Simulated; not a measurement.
Band-structure calculation, with input and output: BN

System: BN (P6₃mc, 4 atoms in the cell).
Method: DFT, r2SCAN+rVV10, plane waves, PAW, no spin polarisation.

The structure was built on a prototype by a generator. The geometry comes from this level: r2scan-rvv10. Figures and captions count atoms from 1; the log counts them from 0 in places.

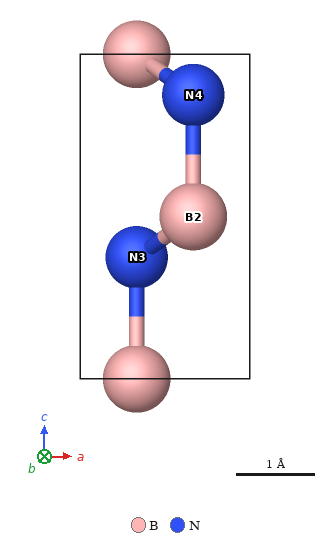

The structure as given in the input (ball-and-stick view of the cell of the calculation, along the b axis; atoms are numbered from 1 in the order of the input).

### Results in brief

- outcome: converged
- space group (tolerance 0.01 Å): P6₃mc (186)
- electrons treated: 16
- free energy: −1087.3730 eV
- Fermi energy: 14.088 eV
- gap on the k-point mesh: 5.69 eV
- pressure: −0.02 GPa
- largest force (length of the vector): 0.002 eV/Å
- hardware: 2 threads of Intel Xeon @ 2.90GHz (Ice Lake), 64 GiB of memory available, shared host
- wall time: 7.3 s (CPU time 14 s)
- peak memory: 0.49 GiB

### Input file
```yaml
crystal:
  lattice:
    - [2.541837913, 0.0, 0.0]
    - [-1.2709189565, 2.201296205, 0.0]
    - [0.0, 0.0, 4.2049040279]
  atoms:
    - { symbol: B, position: [0.3333333333, 0.6666666667, 0.000239377] }
    - { symbol: B, position: [0.6666666667, 0.3333333333, 0.500239377] }
    - { symbol: "N", position: [0.3333333333, 0.6666666667, 0.374760623] }
    - { symbol: "N", position: [0.6666666667, 0.3333333333, 0.874760623] }
kpoints:
  mp_grid: { grid: [12, 12, 8] }
  band_path:
    path:
      - [0.0, 0.0, 0.0]
      - [0.5, 0.0, 0.0]
      - [0.3333333333, 0.3333333333, 0.0]
      - [0.0, 0.0, 0.5]
      - [0.5, 0.0, 0.5]
      - [0.3333333333, 0.3333333333, 0.5]
    npoints: 1
hamiltonian:
  xc: r2scan
  dispersion: rvv10
scf:
  occupations: { method: fermi_dirac, width: 0.03 }
  n_extra_bands: 5
output:
  forces: true
  stress: true
  eigenvalues: true
```

Run as:
```bash
dft run input.yaml --threads 2 --pin off --max-ram 2211MiB --backend cpu --events-out ev --progress --plain --runs-dir out
```

### The program's output
```
scf.n_extra_bands = 5 over 8 filled bands (N_el = 16.0): the run solves 13 bands
Engine: dft, x86_64-unknown-linux-gnu
Pseudopotentials: kind: paw
Pseudopotential: B, paw, valence charge 3, recommended cutoff 500 eV (meta_gga), B.paw
Pseudopotential: N, paw, valence charge 5, recommended cutoff 500 eV (meta_gga), N.paw
Functional definition: r2SCAN+rVV10
  parameter k0 = 0.174
  parameter k1 = 0.065
  parameter a1 = 4.9479
  exchange = r2scan_x(k0 = k0, k1 = k1, a1 = a1)
  correlation = r2scan_c + rvv10(11.95, 0.0093)
Crystal: 4 atoms, lattice volume = 23.528 Å³
Basis set: ecut = 500 eV, 591 PW (Γ), exchange–correlation on 96×96×144 points (64 copies of the dense FFT grid, shifted against one another)
Bands: 13, of which v1, the nominal top of the filled ones, is band 8 counted from 1 (7 counted from 0)
Symmetry: 12 space group operations
Space group: P63mc (ITA 186), of the structure as read, at distance tolerance 2.9e-5 Å
k-points: 95 of 1152 (time reversal used)
Non-local potential: B, projectors of the file, l = 0: 2, l = 1: 2, l = 2: 1
Non-local potential: N, projectors of the file, l = 0: 2, l = 1: 2, l = 2: 1
PAW form: soft (Blöchl's): semilocal exchange-correlation on the pseudo side does not see the compensation charge
rVV10 density: all electrons in the spheres
PAW frozen core: B, regenerated for the run's functional (the file was generated under x = pbe(κ = 0.804, μ = 0.2195149727645171), c = pbe(β = 0.06672455060314922))
PAW frozen core: N, regenerated for the run's functional (the file was generated under x = pbe(κ = 0.804, μ = 0.2195149727645171), c = pbe(β = 0.06672455060314922))
PAW one-centre angular grid: B, 302 points (default); XC on 160 Gauss nodes
PAW one-centre angular grid: N, 302 points (default); XC on 160 Gauss nodes
Initial density: superposition of atomic densities (neutral atoms: chi_scale 0, normalization atom), corrected by the library's trained network
Initial wavefunctions: pseudopotential atomic-orbital guess
Functional: x = r2scan, c = r2scan + rvv10(b = 11.95, C = 0.0093); τ floored in thin density (d = 2e-4 eV/Å³)
SCF iter   1: F=—  HF=-1087.183765 eV  |F-HF|=—  |Δ(HF+E_count)|=         —  Δρ=9.70e-3  dr2=1.33e-2  dr2_τ=6.46e-1  ethr=1.77e-3  ⟨swp⟩=5.8  Hψ=7194  notcnv=0
preconditioner: auto → none  [insulator: Δε(μ)=5.661 eV  Ē_g=19.481 eV  σ=0.030 eV  W_gap=1.00  n_scr=2 (ndim 8)  ℏωp=30.6 eV  f_vac=0.000  D(μ)=0.00/eV (n_scr^D=0)  ε∞_Penn≈3.5]
SCF iter   2: F=—  HF=-1087.372825 eV  |F-HF|=—  |Δ(HF+E_count)|=   1.89e-1  Δρ=6.39e-3  dr2=4.04e-3  dr2_τ=1.74e-4  ethr=8.30e-5  ⟨swp⟩=3.0  Hψ=3417  notcnv=0  defer=95
SCF iter   3: F=—  HF=-1087.372945 eV  |F-HF|=—  |Δ(HF+E_count)|=   1.20e-4  Δρ=1.00e-3  dr2=1.38e-4  dr2_τ=3.05e-5  ethr=2.52e-5  ⟨swp⟩=2.9  Hψ=2246  notcnv=0  defer=95
SCF iter   4: F=—  HF=-1087.373003 eV  |F-HF|=—  |Δ(HF+E_count)|=   5.76e-5  Δρ=1.19e-4  dr2=2.02e-6  dr2_τ=3.28e-7  ethr=8.64e-7  ⟨swp⟩=2.0  Hψ=1795  notcnv=0  defer=95
SCF iter   5: F=—  HF=-1087.373004 eV  |F-HF|=—  |Δ(HF+E_count)|=   1.79e-6  Δρ=7.40e-5  dr2=9.16e-7  dr2_τ=8.89e-8  ethr=1.26e-8  ⟨swp⟩=2.0  Hψ=1867  notcnv=0  defer=95
SCF iter   6: F=—  HF=-1087.373004 eV  |F-HF|=—  |Δ(HF+E_count)|=   3.00e-8  Δρ=3.52e-5  dr2=1.96e-7  dr2_τ=4.71e-9  ethr=5.73e-9  ⟨swp⟩=2.0  Hψ=1809  notcnv=0  defer=95
SCF iter   7: F=-1087.373004 eV  HF=-1087.373004 eV  |F-HF|=3.27e-9  |Δ(HF+E_count)|=   2.30e-9  Δρ=9.20e-6  dr2=1.30e-8  dr2_τ=3.45e-10  ethr=6.25e-10  ⟨swp⟩=8.3  Hψ=5269  notcnv=0
SCF 1 converged in 7 iterations: F = -1087.373004 eV  dr2 = 1.30e-8
  greatest PAW one-centre occupation: 0.797 electrons in one spin orbital (limit 2), on the N atom at site 2 (counted from 0), in its partial waves of l = 0
NSCF: frozen V_eff on 6 k-points
SCF converged after 7 iterations
Free energy (F): -1087.373004 eV
Harris-Foulkes:  -1087.373004 eV  (|F-HF|=3.27e-9)
Internal energy: -1087.373004 eV  (E = F + TS)
E sigma→0 (E₀):  -1087.373004 eV
Fermi energy:    14.088345 eV
--- Per-component energies (eV) ---
  E_band       = 44.563720
  E_kinetic    = 372.250809
  E_local      = -351.065342  (includes V_loc(G=0)·N_el)
  E_nonlocal   = 111.744481
  E_hartree    = 99.729063
  E_xc         = -184.166993
  E_vxc        = -255.543255  (∫ρ·V_xc dr)
  E_paw        = -418.935583  (= ΣΔE_a)
  E_vpaw       = -46.281874  (= ΣTr[D̂ρ^β])
  E_aug_tail   = 0.000028  (compensation charges beyond the density's cutoff)
  E_vtau       = 13.999358  (kinetic-family band-sum trace: ∫τ·v_τ [+ j·A + Jᵃ·Aᵃ] dr)
  E_ewald      = -716.833455
  E_core_change = -0.096013  (= ΣΔE_core)
  E_smearing   = -0.000000  (= −TS)
  E_closure    = 0.000000  (closes the sum)
  Σ components = -1087.373004   (vs F -1087.373004, Δ=0.00e0)
--- Forces (eV/Å), atoms counted from 1 ---
  atom   1  B      0.00000000     0.00000000    -0.00235224
  atom   2  B      0.00000000    -0.00000000    -0.00235224
  atom   3  N     -0.00000000    -0.00000000     0.00236504
  atom   4  N     -0.00000000     0.00000000     0.00236504
  max |Σ_I F_I| component: 2.56e-5 eV/Å
--- Stress (GPa, compression-positive) ---
       -0.001525      -0.000000      -0.000000
        0.000000      -0.001525       0.000000
       -0.000000       0.000000      -0.042552
  P = ⅓ Tr σ = -0.0152 GPa (-0.152 kbar)
--- Band table (eV; the first three rows and the last of 95) ---
  k-point 0: bands = ["-10.2905", "-6.0349", "-0.1276", "9.0281", "9.0281", "10.9640", "11.2416", "11.2416", "20.3546", "20.3546", "20.5736", "21.4578", "22.7672"]
  k-point 1: bands = ["-10.1931", "-6.3721", "0.3840", "9.0977", "9.0977", "10.4150", "11.1368", "11.1368", "20.4707", "20.4707", "20.8322", "21.4604", "22.8786"]
  k-point 2: bands = ["-9.9031", "-7.1360", "1.6645", "9.0207", "9.3004", "9.3004", "10.8506", "10.8506", "20.8047", "20.8047", "21.2629", "21.4690", "23.3536"]
  k-point 94: bands = ["-4.6975", "-4.6975", "1.9858", "1.9858", "3.2215", "3.2215", "8.0768", "8.0768", "21.2816", "21.2816", "22.1701", "22.1701", "26.7656"]
```

### File bands.tsv
```
# k_distance	band_0	band_1	band_2	band_3	band_4	band_5	band_6	band_7	band_8	band_9	band_10	band_11	band_12
# fermi_ev = 14.088345
# lock_threshold_ev = 1e-6
# [0, 0, 0] at k_distance = 0.000000
# [0.5, 0, 0] at k_distance = 1.427156
# [0.3333333333, 0.3333333333, 0] at k_distance = 2.251125
# [0, 0, 0.5] at k_distance = 4.060515
# [0.5, 0, 0.5] at k_distance = 5.487671
# [0.3333333333, 0.3333333333, 0.5] at k_distance = 6.311640
# levels_relative_to = fermi_ev
# free_energy_ev = -1087.373004
# largest_residual_norms_ev = 4.532e-4 5.620e-4 7.034e-4 8.474e-4 6.223e-4 1.054e-3 7.259e-4 8.206e-4 1.075e-3 2.339e-3 1.614e-3 2.268e-3 1.088e-3
0.000000	-24.378875	-20.123273	-14.215988	-5.060218	-5.060218	-3.124392	-2.846718	-2.846718	6.266248	6.266248	6.485276	7.369461	8.678813
1.427156	-20.178379	-18.820396	-12.782174	-11.028712	-10.074898	-8.051825	-7.398988	-5.049369	4.439503	5.744519	8.562796	9.376901	11.036063
2.251125	-18.934007	-18.934007	-12.423115	-10.415101	-10.415101	-8.510008	-8.496240	-8.496240	2.844564	11.633714	11.633714	11.988424	12.629826
4.060515	-22.868679	-22.868679	-8.833780	-8.833780	-4.069859	-4.069859	-4.069859	-4.069859	7.407241	7.407241	7.879278	7.879278	7.879278
5.487671	-19.403154	-19.403154	-13.306801	-13.306801	-6.777828	-6.777828	-6.585765	-6.585765	4.336779	4.336779	7.879581	7.879581	12.511850
6.311640	-18.785887	-18.785887	-12.102562	-12.102562	-10.866835	-10.866835	-6.011525	-6.011525	7.193263	7.193263	8.081733	8.081733	12.677304
```

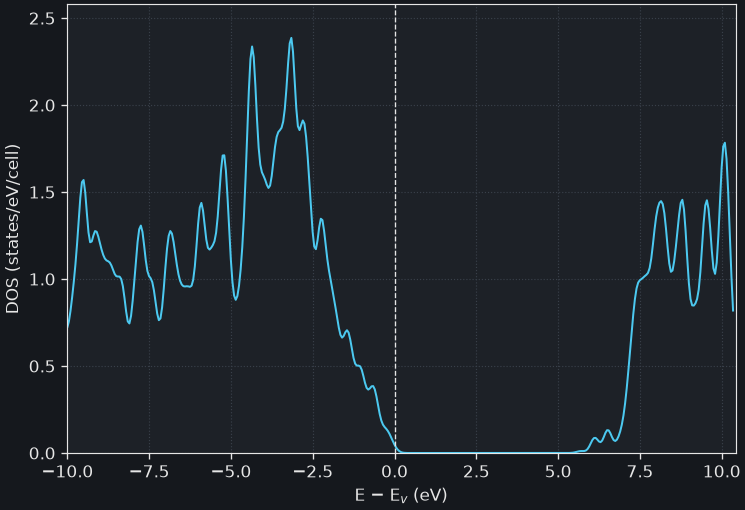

Density of states (the curve is built from the levels of the k mesh with Gaussians 0.3 eV wide, which also blur the band edges), with energies from the valence-band top. There is a gap of 5.69 eV on the k-point mesh. Small ripples come from the finite k-point mesh.
